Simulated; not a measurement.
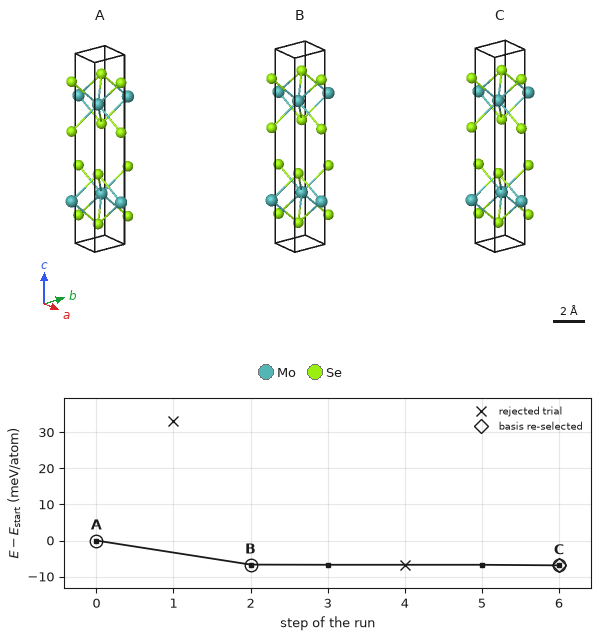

Frames of a relaxation of crystalline MoSe$_{2}$ (built on the 2H (MoS2) bulk type), marked on the history of the run. Style: ball-and-stick. Shown: the cell of the calculation, slightly off an axis.

Computed with DFT, r2SCAN+rVV10, plane waves, PAW. Settings: plane-wave cutoff 500 eV; k-point mesh 12 × 12 × 2; occupations fermi dirac; smearing width 0.02 eV; no spin polarisation; cell and atoms relaxed; force threshold 0.005 eV/Å.

### What happens along the run?

The largest moves relative to the cell, 0.063 Å, are those of Se atoms. Mo stays in place. The volume changes by +4.6 %, with a = b 3.277 → 3.305 Å (+0.9 %), c 12.734 → 13.088 Å (+2.8 %). The space group stays P6_3/mmc (No. 194). The energy falls by 6.9 meV per atom in 3 accepted moves (6 points after the start). The largest force component goes from 0.23 to 0.0006 eV/Å. Pressure: 1.37 GPa at the start and 0.01 GPa at the end. The line search rejected the trial steps at points 1, 4 of the run, counted from 0. At 1 point the geometry stayed and the basis and grid were re-selected for the new cell (energy shift of 0.2 meV per atom at most each time). Energy changes below include the shifts from bases selected anew. From step 0 to 2: Se atoms move most (0.06 Å), volume +4.3 %, energy −6.7 meV per atom. From step 2 to 6: volume +0.2 %, energy −0.2 meV per atom.

Time and hardware: the r2SCAN+rVV10 relaxation behind this (6 atoms in its input) took 1.7 min on 2 threads of AMD EPYC 7R13 (Zen 3), with a peak memory of 1 GiB. The command was `dft run input.yaml --threads 2 --pin off --max-ram 29491MiB --backend cpu --events-out ev --progress --plain --runs-dir out`. The host was shared, and the program was a development build.
